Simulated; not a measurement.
# Al2Co: what the fields show

The calculation's input:

```
crystal:
  lattice:
    - [0.0, 3.4756882878, 3.4756882878]
    - [3.4756882878, 0.0, 3.4756882878]
    - [3.4756882878, 3.4756882878, 0.0]
  atoms:
    - { symbol: Al, position: [0.125, 0.125, 0.625] }
    - { symbol: Al, position: [0.125, 0.125, 0.125] }
    - { symbol: Al, position: [0.125, 0.625, 0.125] }
    - { symbol: Al, position: [0.625, 0.125, 0.125] }
    - { symbol: Co, position: [0.5, 0.5, 0.5], spin: 0.43 }
    - { symbol: Co, position: [0.75, 0.75, 0.75], spin: 0.43 }
basis:
  ecutwfc: 420
kpoints:
  mp_grid: { grid: [10, 10, 10] }
  band_path:
    path:
      - [[0.0, 0.0, 0.0], [0.5, 0.0, 0.5], [0.625, 0.25, 0.625]]
      - [[0.375, 0.375, 0.75], [0.0, 0.0, 0.0], [0.5, 0.5, 0.5], [0.5, 0.25, 0.75], [0.5, 0.0, 0.5]]
    npoints: 14
hamiltonian:
  xc: pbe
scf:
  occupations: { method: gaussian, width: 0.1 }
  n_extra_bands: 15
output:
  forces: true
  stress: true
  eigenvalues: true
  populations: true
  dos: { projected: true, de: 0.02, nscf_kmesh: { grid: [12, 12, 12] } }
  bader: true
  write_density: true
  write_potential: true
  elf: true
  volumetric_format: npy
magnetization:
  spin_polarized: true
checkpoint:
  read: start.run
  write: ck
  compress: false
  write_wavefunctions: false
  write_every: 100000
```

Run with:

```sh
dft run input.yaml --threads 1 --pin off --max-ram 2560MiB --backend cpu --events-out ev --progress --plain --runs-dir out
```

Below, planes, directions and counts refer to the conventional cell (a = 6.95 Å, b = 6.95 Å, c = 6.95 Å, α = 90.00°, β = 90.00°, γ = 90.00°).

Space group Fd-3m; a structure generated by program, which may or may not match a known phase; spin-polarised.

All numbers below come from an electronic-structure code, DFT PBE, scalar-relativistic, plane waves, PAW.

The density is the valence pseudo-density of a PAW calculation; it isn't the true density close to the nuclei.

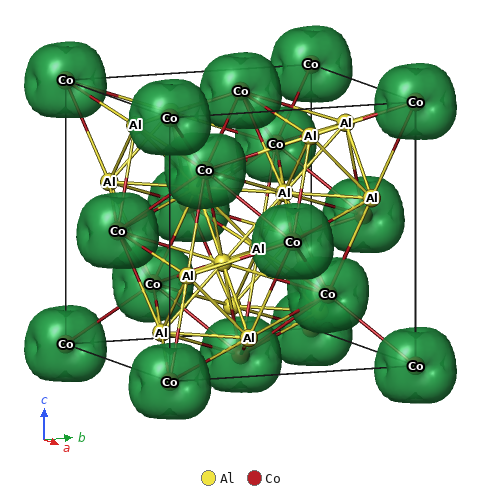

Figure 1. Isosurface of the magnetisation density (up minus down) at +0.005 e/Å³ (green), seen slightly off an axis. Sticks mark near contacts.

Describe the spin distribution.

Answer. The largest spin moments sit on Co: +0.4 μB (×8) in one cell of 24 atoms: parallel main moments (a ferromagnetic arrangement) in this solution. The cell of the calculation (6 atoms) carries 0.6 μB of net spin moment.

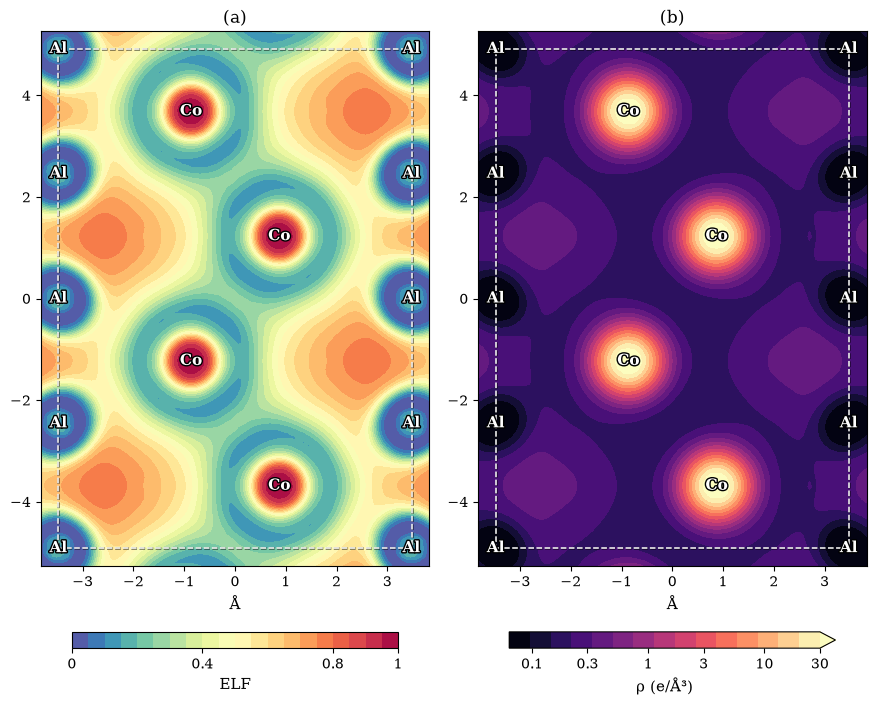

Figure 2. (a) electron localisation function; (b) valence electron density on the (011) plane of the conventional cell.

Interpret the plot.

Answer.
- The plane passes through Al and Co nuclei.
- Al–Al (2.46 Å): the density is about 0.31 e/Å³ at the midpoint; the ELF peaks at about 0.70 between the atoms.
- Al–Co (2.88 Å): ρ at the midpoint is about 0.2 e/Å³; the ELF is about 0.40 at the midpoint.
- Co–Co (3.01 Å): ρ is about 0.16 e/Å³ halfway; the ELF is about 0.25 at the midpoint: no shared electron pair shows on this line.
- Between the atoms the lowest density in this plane is 0.16 e/Å³.
- The ELF has a maximum of about 0.75 in the space between the atoms, 1.5 Å from four Al atoms, on no atom or two-centre bond.
- The features right at Co lie inside the PAW spheres, where the map follows smoothed inner orbitals and isn't to be read closely.

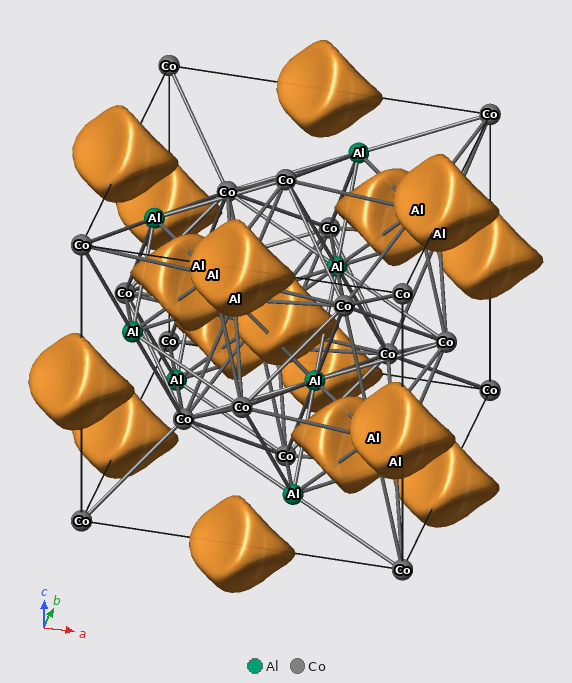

Figure 3. Isosurface of the electron localisation function at 0.65 (orange), seen at an oblique angle. Core shells and regions of very low density are left out. Sticks mark near contacts.

Identify the bonds, lone pairs and shells in this picture.

Answer. At this value the surface marks out eight pockets between the atoms, centred on no nucleus (multi-centre or interstitial), counted in one cell of 24 atoms. Regions shared between cells count once.

Does the calculation make it a metal, or give it a gap?

Answer. It is metallic or semimetallic at this level of theory: no gap opens.

Cost: the run behind this (6 atoms in its input, 3 SCF iterations) took 2.7 min on one thread of Arm Neoverse V2, with a peak memory of 0.5 GiB. The host was shared, so the time is rough. The program was a development build.
